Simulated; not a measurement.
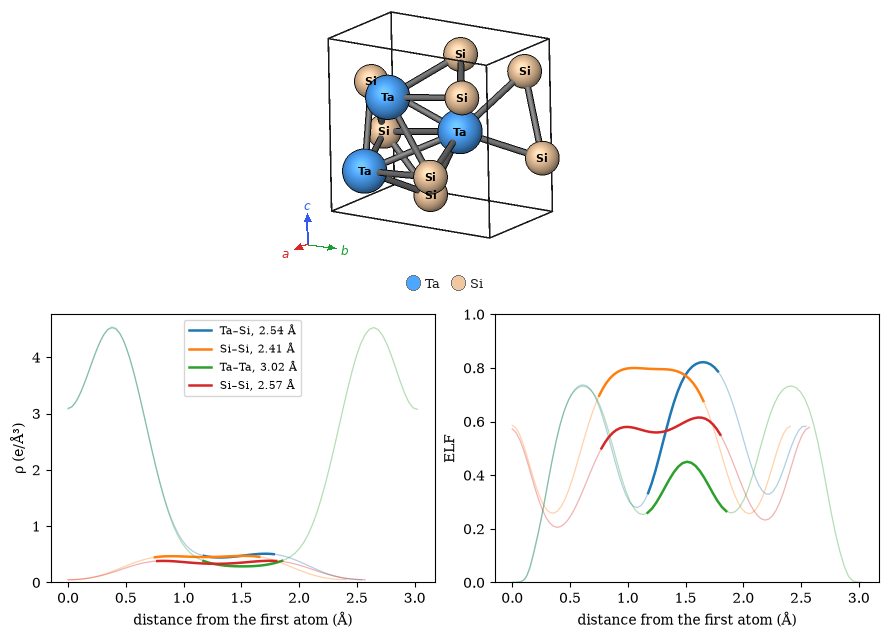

TaSi₂ (amorphous cell). Valence pseudo-density and electron localisation function along straight lines between neighbouring atoms. Thin, pale parts lie inside the atomic spheres. The structure is drawn too.

Computed without spin polarisation.

Theory: DFT PBE, scalar-relativistic, plane waves, PAW.

The density is the valence pseudo-density of a PAW calculation; it isn't the true density close to the nuclei.

What can be read from the curves?

Answer. Ta–Si (2.54 Å): ρ is about 0.45 e/Å³ halfway; the ELF peaks at about 0.80 in the valence shell of Si, 0.9 Å from its nucleus, and is about 0.45 at the midpoint.
Si–Si (2.41 Å): ρ at the midpoint is about 0.45 e/Å³; the ELF peaks at about 0.80 between the atoms.
Ta–Ta (3.02 Å): the density is about 0.29 e/Å³ at the midpoint; the ELF is about 0.45 at the midpoint.
Si–Si (2.57 Å): ρ is about 0.33 e/Å³ halfway; the ELF peaks at about 0.60 between the atoms.

The PBE single point behind this (9 atoms in its input) took 1.8 min on 2 threads of Intel Xeon at 2.5 GHz (Skylake/Cascade Lake), with a peak memory of 0.81 GiB. The host was shared with other jobs. The program was a development build.
